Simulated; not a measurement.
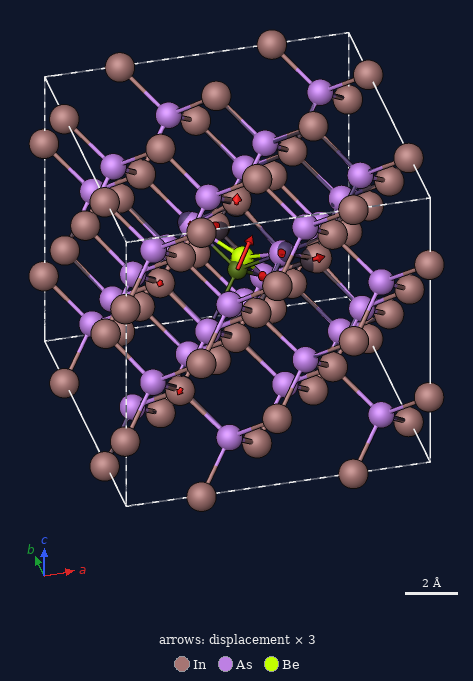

This is a relaxation of a defect cell of composition In₃₂As₃₂Be (cell charge +1). The starting structure is drawn faded, the final one solid; red arrows show the displacements, 3 times their true length.

The picture is a ball-and-stick view of the cell of the calculation (origin shifted), seen from a free direction.

Theory: DFT, PBEsol, PAW, plane waves. (plane-wave cutoff 420 eV; k-point mesh 1 × 1 × 1; mesh shifted by (0.25, 0.25, 0.25); collinear spin; atoms relaxed in a fixed cell; force threshold 0.03 eV/Å; at most 80 steps)

Atoms of which element are displaced furthest, and by how much?

Answer. Beryllium: up to 0.51 Å, against 0.19 Å for indium.

What did the optimiser do to the structure, and how much energy did it gain?

Answer. The largest move is that of the Be atom, 0.51 Å along [1 1 1]. By element the largest moves are Be 0.51 Å, In 0.19 Å, As 0.18 Å. The cell doesn't change. Some distances before and after: As–Be 2.660 → 3.270 Å, As–Be 2.619 → 2.338 Å, As–In 2.563 → 2.779 Å, As–In 2.634 → 2.778 Å. Bond angles that change, for instance: In–As–Be 71.4° → 86.3°, In–As–Be 71.8° → 86.4°, As–In–As 109.6° → 96.6°. After 9 geometry steps the energy has fallen by 0.761 eV per cell of the calculation. The largest force component goes from 0.87 to 0.014 eV/Å. The forces were under the threshold at step 4, but the run went on from there.

Limits of the set-up: the cell is charged, on a uniform background, and energies carry no finite-size correction.

The PBEsol relaxation behind this (65 atoms in its input) needed 32 s on one NVIDIA GB300 GPU, with 8 threads of Arm Neoverse V2. The command was `dft run in.yaml --threads 8 --pin off --max-ram 118750MiB --runs-dir r --events-out ev --progress --plain --backend cuda --devices 0,`. The host was shared, so the time is rough. The program was a development build.
